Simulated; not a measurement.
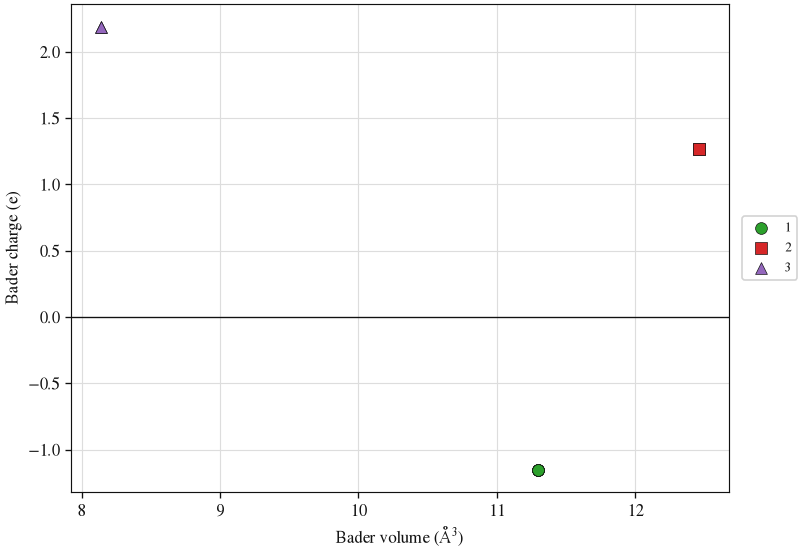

Bader charges of the atoms (positive: electrons lost), against the volumes of their basins.

The material is TiMnO3, space group R-3 (No. 148), 10 atoms in the cell, a structure borrowed from another compound.

DFT with PBE, PAW plane waves, Ueff = 1.76 eV on Mn d; Ueff = 3.28 eV on Ti d; intersite V = 0.66 eV between Mn d and O p, spin-polarised, 4×4×4 k mesh, Fermi-Dirac smearing of 0.1 eV.

Which number is which element?

Answer. 1 is O; 2 is Mn; 3 is Ti. The Bader charges are Ti +2.19 e, Mn +1.27 e and O −1.15 e.

This magnetic state lies 19 meV an atom above the lowest one found. The structure was built from a prototype or by substitution, so it need not be a known phase. The atoms aren't at rest in this cell (largest force 7.0 eV/Å), so the relaxed material can differ. The cell is at 23 GPa in this functional.

Cost: the run behind this (10 atoms in its input) took 1.8 min on 2 threads (processor not recorded). The program was a development build.
